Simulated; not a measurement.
# Al: what the fields show

```
Al
1.0
     9.48430    0.00000    0.00000
     0.00000    2.83808    0.00000
     0.00000    0.00000    4.94080
Al
8
Direct
  0.00000 0.50000 0.83316
  0.50000 0.50000 0.83321
  0.00000 0.00000 0.33316
  0.50000 0.00000 0.33321
  0.75000 0.50000 0.16681
  0.25000 0.50000 0.16681
  0.75000 0.00000 0.66681
  0.25000 0.00000 0.66681
```

Space group Cmcm; a structure generated by program, which may or may not match a known phase.

The calculation used an electronic-structure code, DFT PBE, scalar-relativistic, plane waves, PAW.

Core electrons are frozen (PAW), and the valence fields are smoothed inside the atomic spheres.

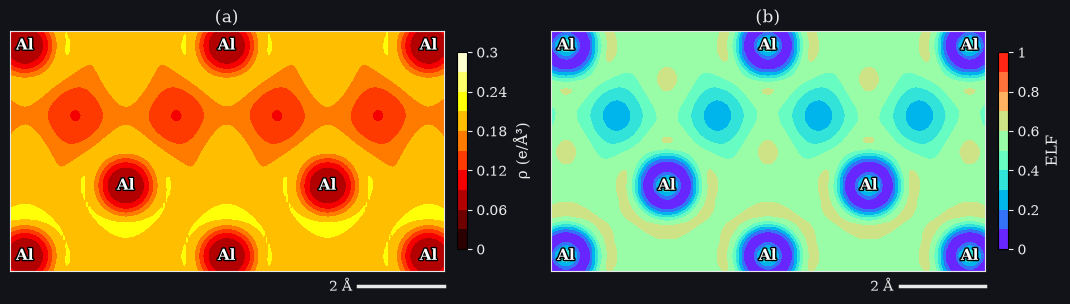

Figure 1. (a) valence charge density (pseudo); (b) electron localisation function on the (010) plane of the calculation cell.

What do the fields say about this system?

Answer. The plane passes through Al nuclei.
Al–Al (2.89 Å): ρ at the midpoint is about 0.19 e/Å³; the ELF peaks at about 0.60 between the atoms.
Between the atoms the lowest density in this plane is 0.12 e/Å³.

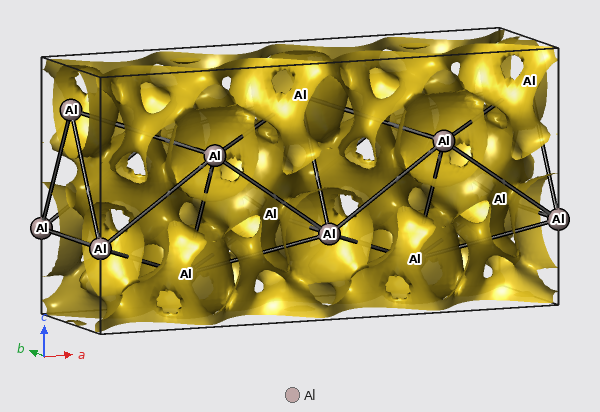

Figure 2. Isosurface of the ELF at 0.55 (yellow), seen slightly off an axis. Only the valence region is drawn (cores and ρ < 0.01 e/Å³ removed). Sticks mark near contacts.

Where are the electrons localised?

Answer. The ELF exceeds this value in one network that runs through the whole crystal, counted in one cell of 8 atoms. Any copies at cell faces, edges or corners count once. There are no localised bonds or lone pairs at this value. Along the contacts the grid gives the following. Al–Al (2.84 Å): the ELF peaks at about 0.65 between the atoms. Al–Al (2.88 Å): the ELF peaks at about 0.60 between the atoms.

Metal or insulator at this level of theory?

Answer. It has no gap at the Fermi level in this calculation.

Cost: the PBE cell relaxation behind this (8 atoms in its input) took 7.6 min of wall time on one thread of Intel Xeon at 2.5 GHz (Skylake/Cascade Lake), with a peak memory of 0.58 GiB. Command: `dft run input.yaml --threads 1 --pin off --max-ram 2560MiB --backend cpu --events-out ev --progress --plain --runs-dir out`. The host was shared with other jobs. The program was a development build.
